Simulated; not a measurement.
System: SrZrO₃, space group Pm-3m (No. 221) (cell built by us, not taken from a database).

Starting cell:
```yaml
crystal:
  lattice:
    - [4.12994, 0.00000, 0.00000]
    - [0.00000, 4.12994, 0.00000]
    - [0.00000, 0.00000, 4.12994]
  atoms:
    - { symbol: Sr, position: [0.00000, 0.00000, 0.00000] }
    - { symbol: Zr, position: [0.50000, 0.50000, 0.50000] }
    - { symbol: O, position: [0.50000, 0.00000, 0.50000] }
    - { symbol: O, position: [0.50000, 0.50000, 0.00000] }
    - { symbol: O, position: [0.00000, 0.50000, 0.50000] }
```

Method: Born effective charges by linear response at the zone centre, in units of the proton charge, Cartesian axes of the given cell; DFT, PBEsol, plane waves, PAW. Level: PBEsol, no spin polarisation.

periodic directions 3; potentials PAW; wave cutoff 420 eV; k mesh 6×6×6.

Describe the result: the mean Born effective charge of each atom. The cases: Sr; Zr; O 1; O 2; O 3.

The largest in size is that of Zr, 6.00 e, and the charges add up to 0.00 e. O 1, O 2 and O 3 are equally anisotropic; for O 1: its diagonal components run from −4.85 to −1.86 e.

```json
{"atom": "Sr", "mean Born effective charge (e)": "2.58", "Born charge xx (e)": "2.575", "Born charge zz (e)": "2.575"}
{"atom": "Zr", "mean Born effective charge (e)": "6.00", "Born charge xx (e)": "5.996", "Born charge zz (e)": "5.996"}
{"atom": "O 1", "mean Born effective charge (e)": "-2.86", "Born charge xx (e)": "-1.859", "Born charge zz (e)": "-1.859"}
{"atom": "O 2", "mean Born effective charge (e)": "-2.86", "Born charge xx (e)": "-1.859", "Born charge zz (e)": "-4.854"}
{"atom": "O 3", "mean Born effective charge (e)": "-2.86", "Born charge xx (e)": "-4.854", "Born charge zz (e)": "-1.859"}
```

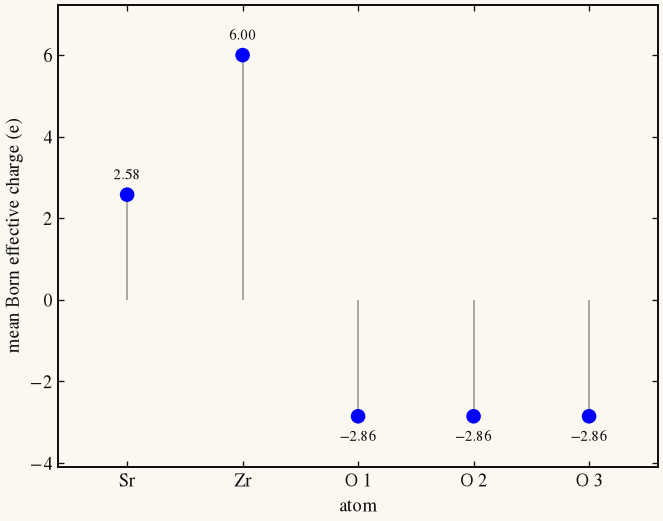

Keep in mind: empty bands loosely converged; reference bands not vouched for.

Timing: the PBEsol phonon run behind this took 39 s of wall time on one NVIDIA H100 GPU, with 2 threads of AMD EPYC 7R13 (Zen 3). The host was shared, so the time is rough. The program was a development build.
